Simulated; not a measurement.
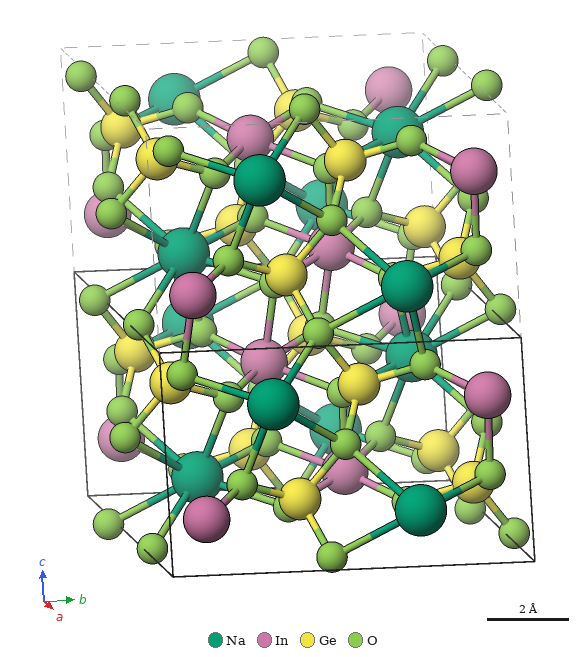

Shown here is a ball-and-stick view of the crystal, taken slightly off an axis. A block of 1×1×2 cells is shown, with one conventional unit cell in solid outline.

Bonding distances used: Ge–O up to 2.22 Å, In–O up to 2.70 Å, Na–O up to 3.02 Å (cut-off distances).

The composition is NaInGe2O6.

Describe the environment of the In atoms.

Each In has six O in a distorted octahedral arrangement at about 2.1 to 2.2 Å.

What is the coordination of Na?

Eight O at about 2.4 to 2.7 Å.

Describe the connectivity.

The bonds build a three-dimensional framework.

The initial geometry was a measured structure from the Crystallography Open Database. Earlier steps of the study may have refined or changed the cell and positions. It went into a calculation with the program.

At this level of theory the cell isn't at rest (compressed, at 4 GPa), so its distances can differ from those at equilibrium, the more so the softer the solid.

The run behind this (20 atoms in its input) took 12 min (wall time) on one thread of Arm Neoverse V2. The command was `dft run input.yaml --threads 1 --pin off --max-ram 3072MiB --backend cpu --events-out ev --progress --plain --runs-dir out`. The host was shared, and the program was a development build.
